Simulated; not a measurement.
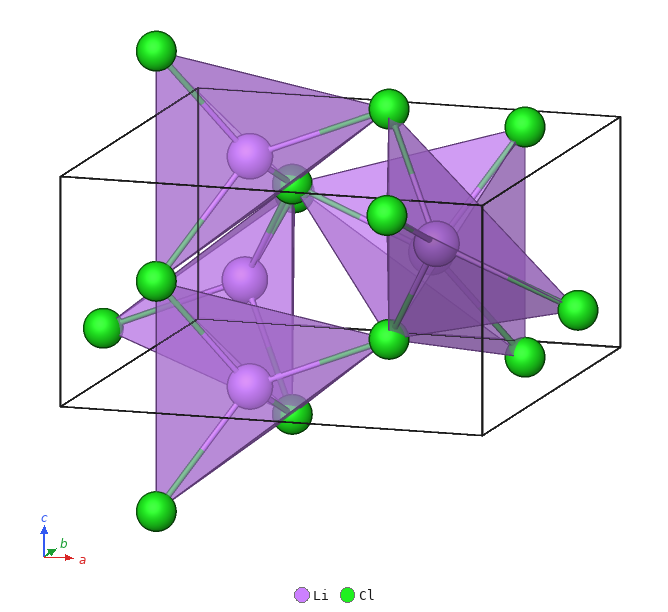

Polyhedral drawing of the structure, looking slightly off an axis. The parallelepiped is the conventional unit cell. Some atoms of the next cells are drawn as well.

LiCl, space group P4_12_12 (No. 92), a = 6.788 Å, b = 6.788 Å, c = 3.602 Å, α = 90.00°, β = 90.00°, γ = 90.00°. Origin of the cell: a structure type filled with these elements by a generator (whether the compound takes this form wasn't checked). Earlier steps of the study may have refined or changed the cell and positions. A calculation with the program used it as input.

This one geometry was computed with an electronic-structure code (DFT, plane waves, PAW) at three levels of theory: PBE, r2SCAN and LDA.

**Which level gives the highest pressure at this volume, and what does that say about its equilibrium volume?**

Highest: PBE (0.0 GPa), which points to the largest equilibrium volume. Lowest, with the smallest volume: LDA (-2.5 GPa). Levels within 0.5 GPa of each other can't be told apart.

**How does the band gap change with the level of theory?**

LDA: a gap of 5.27 eV, indirect; PBE: a gap of 5.67 eV, indirect; r2SCAN: a gap of 6.28 eV, indirect.

**Collect the results in a table.**

| level | cutoff (eV) | k-mesh of the run's cell | gap (eV) | pressure (GPa) |
| --- | --- | --- | --- | --- |
| PBE | 420 | 4×4×6 | 5.67 | 0.0 |
| r2SCAN | 500 | 4×4×6 | 6.28 | -0.5 |
| LDA | 420 | 4×4×6 | 5.27 | -2.5 |

Gaps are taken on the k-mesh, the band path or extra points of each run.

Wall time of the runs with 8 atoms in the input: PBE single point, 2.2 min; LDA single point, 2.3 min; r2SCAN single point, 3.1 min. They ran on one thread of Arm Neoverse V2. Launch command: `dft run input.yaml --threads 1 --pin off --max-ram 2560MiB --backend cpu --events-out ev --progress --plain --runs-dir out`. This isn't a like-for-like benchmark. The hosts were shared, and the program was a development build.
